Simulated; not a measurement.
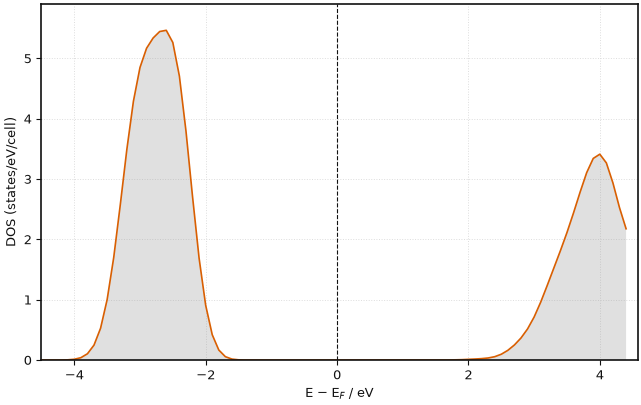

Density of states. Energies are counted from the Fermi level. The DOS curve is built from the levels of the k mesh with Gaussians 0.55 eV wide, which also blur the band edges; ripples of that width can come from the mesh.

Calculation on CsCl-type CsBr, space group Pm-3m (No. 221), 2 atoms in the cell, relaxed with r2SCAN; cubic a = 4.319 Å.

PBE, built-in PAW set, no spin polarisation, no spin-orbit coupling, 6×6×6 k mesh, 420 eV cutoff.

Q: Is there a gap at the Fermi level, and how wide?

A: There is a gap; over the k points computed it is 4.44 eV (direct to within 0.02 eV).

Q: Where is the tallest peak of the filled states in the window?

A: Within the window shown, the tallest peak of the filled states lies 0.4 eV under the valence-band top, at about 5.5 states per eV and cell.

Spin-orbit coupling is left out, which matters for Cs and Br. LDA, GGA and most meta-GGA functionals understate gaps.

The PBE band structure behind this (2 atoms in its input) took 1.4 s of wall time on 2 threads of Arm Neoverse V1. Launch command: `dft run input.yaml --threads 2 --pin off --max-ram 2211MiB --backend cpu --events-out ev --progress --plain --runs-dir out`. The host was shared with other jobs. The program was a development build.
